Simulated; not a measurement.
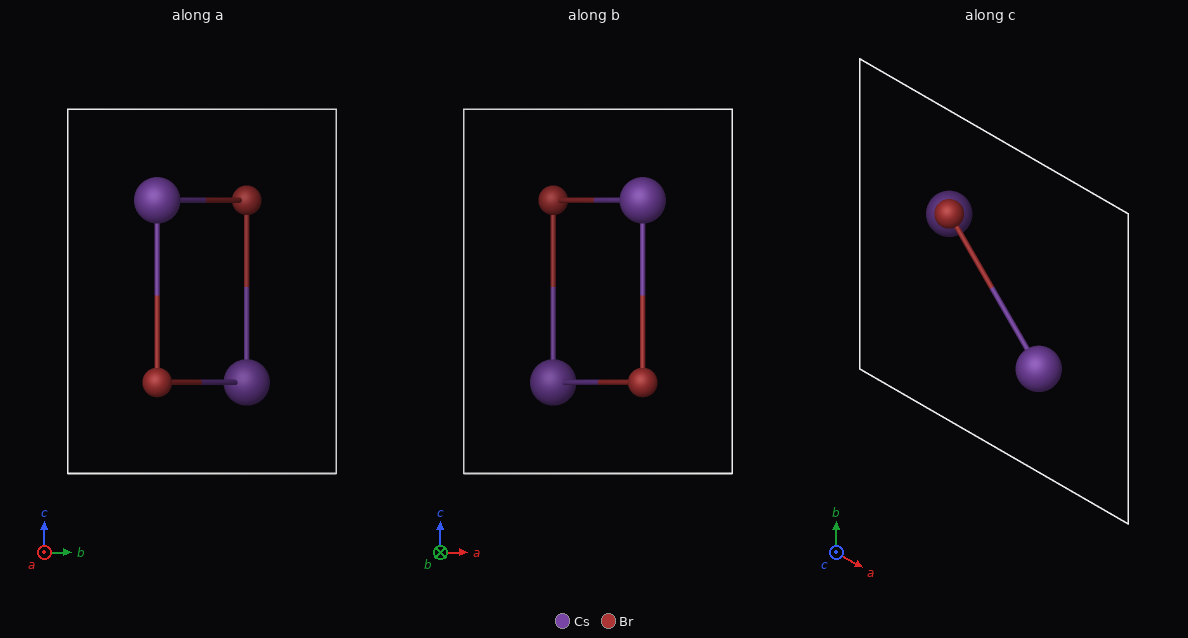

Shown here is a ball-and-stick view of the crystal, taken along the a axis, along the b axis and along the c axis. The conventional unit cell is outlined; an atom on or near a face, edge or corner is repeated at each equivalent position.

Lattice parameters: a = 6.2432 Å, b = 6.2432 Å, c = 7.3334 Å, α = 90.000°, β = 90.000°, γ = 120.000°.

### Express the structure as a CIF in P1 with every atom of the cell.

```cif
data_structure
_symmetry_space_group_name_H-M 'P 1'
_symmetry_Int_Tables_number 1
_cell_length_a 6.2432
_cell_length_b 6.2432
_cell_length_c 7.3334
_cell_angle_alpha 90.000
_cell_angle_beta 90.000
_cell_angle_gamma 120.000
_cell_volume 247.54
loop_
_atom_site_label
_atom_site_type_symbol
_atom_site_fract_x
_atom_site_fract_y
_atom_site_fract_z
_atom_site_occupancy
Cs1 Cs 0.3333 0.6667 0.2500 1
Cs2 Cs 0.6667 0.3333 0.7500 1
Br1 Br 0.6667 0.3333 0.2500 1
Br2 Br 0.3333 0.6667 0.7500 1
```

It goes back to a structure type filled with these elements by a generator (whether the compound takes this form wasn't checked). This is the structure after a relaxation with DFT, PBE, plane waves, PAW.

Cost: the PBE relaxation behind this (4 atoms in its input) took 21 s (wall time) on 2 threads (processor not recorded). The program was a development build.
